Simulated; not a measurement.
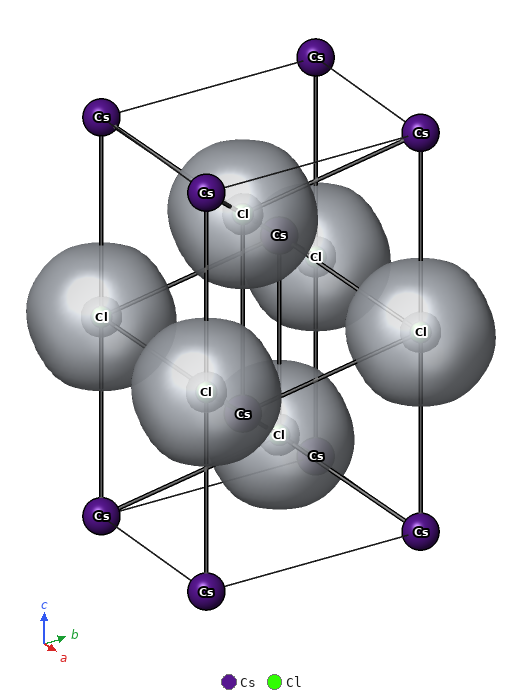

Figure. CsCl. Isosurface of the ELF at 0.65 (grey), seen slightly off an axis. Only the valence region is drawn (cores and ρ < 0.01 e/Å³ removed). Sticks mark near contacts.

Space group R-3m; started from the CsCl prototype, which need not be the ambient phase; changed on purpose from its base cell (epitaxial 111 strain -1.7%).

Computed with an electronic-structure code, DFT, PBE, plane waves, PAW.

In a PAW calculation such maps are meaningful between the atoms, not at the nuclei.

```cif
data_structure
_symmetry_space_group_name_H-M 'P 1'
_symmetry_Int_Tables_number 1
_cell_length_a 5.7586
_cell_length_b 5.7586
_cell_length_c 7.2813
_cell_angle_alpha 90.000
_cell_angle_beta 90.000
_cell_angle_gamma 120.000
_cell_volume 209.11
loop_
_atom_site_label
_atom_site_type_symbol
_atom_site_fract_x
_atom_site_fract_y
_atom_site_fract_z
_atom_site_occupancy
Cs1 Cs 0.00000 0.00000 0.00000 1
Cs2 Cs 0.66667 0.33333 0.33333 1
Cs3 Cs 0.33333 0.66667 0.66667 1
Cl1 Cl 0.33333 0.66667 0.16667 1
Cl2 Cl 0.00000 0.00000 0.50000 1
Cl3 Cl 0.66667 0.33333 0.83333 1
```

Where are the electrons localised?

Answer. At this value the surface marks out three regions wrapped around Cl (the valence shell of each), counted in one cell of 6 atoms. Regions shared between cells count once. Profiles from the grid: Cs–Cl (3.54 Å): the ELF is about 0.05 at the midpoint: a closed-shell, largely ionic contact. Cs–Cl (3.64 Å): the ELF is about 0.05 at the midpoint: a closed-shell, largely ionic contact.

The PBE single point behind this (2 atoms in its input) took 5.2 s of wall time on 4 threads (processor not recorded). Launch command: `dft run input.yaml --threads 4 --pin off --max-ram 3686MiB --backend cpu --events-out ev --progress --plain --runs-dir out`. The program was a development build.
